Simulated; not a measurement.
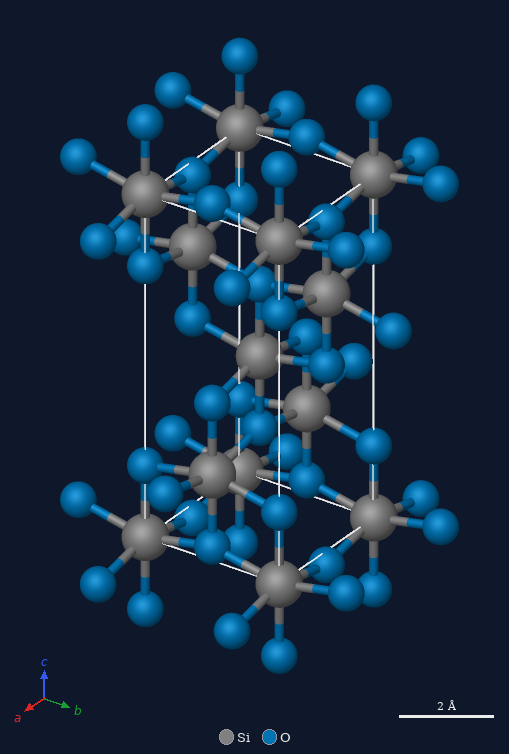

Ball-and-stick drawing of the structure, looking from a general direction. The conventional unit cell is drawn as a box. Some neighbours outside the box are added.

SiO2, space group I4_1/amd (No. 141), a = 3.49 Å, b = 3.49 Å, c = 8.41 Å, α = 90.00°, β = 90.00°, γ = 90.00°.

Results below were computed with DFT, r2SCAN0, plane waves, PAW; the settings were E_cut = 500 eV, k-points about 0.42 Å⁻¹ apart, no spin polarisation.

Is it conducting or gapped at this level?

Answer. An insulator at this level, with a gap of 9.74 eV, indirect; the smallest direct gap is 10.56 eV.

Which way would the volume go on relaxing?

Answer. The computed pressure is -6.6 GPa (stretched: it would shrink). The stress isn't hydrostatic: its largest component is 7.1 GPa in size.

Provenance: a structure type filled with these elements by a generator (whether the compound takes this form wasn't checked). Earlier steps of the study may have refined or changed the cell and positions. The program was used for an electronic-structure calculation on it.

At this level of theory the cell isn't at rest (stretched, at -7 GPa), so its distances can differ from those at equilibrium, the more so the softer the solid.

Timing: the r2SCAN0 single point behind this (6 atoms in its input) took 70 s of wall time on one NVIDIA H100 GPU, with 2 threads of AMD EPYC 7R13 (Zen 3). The host was shared, and the program was a development build.
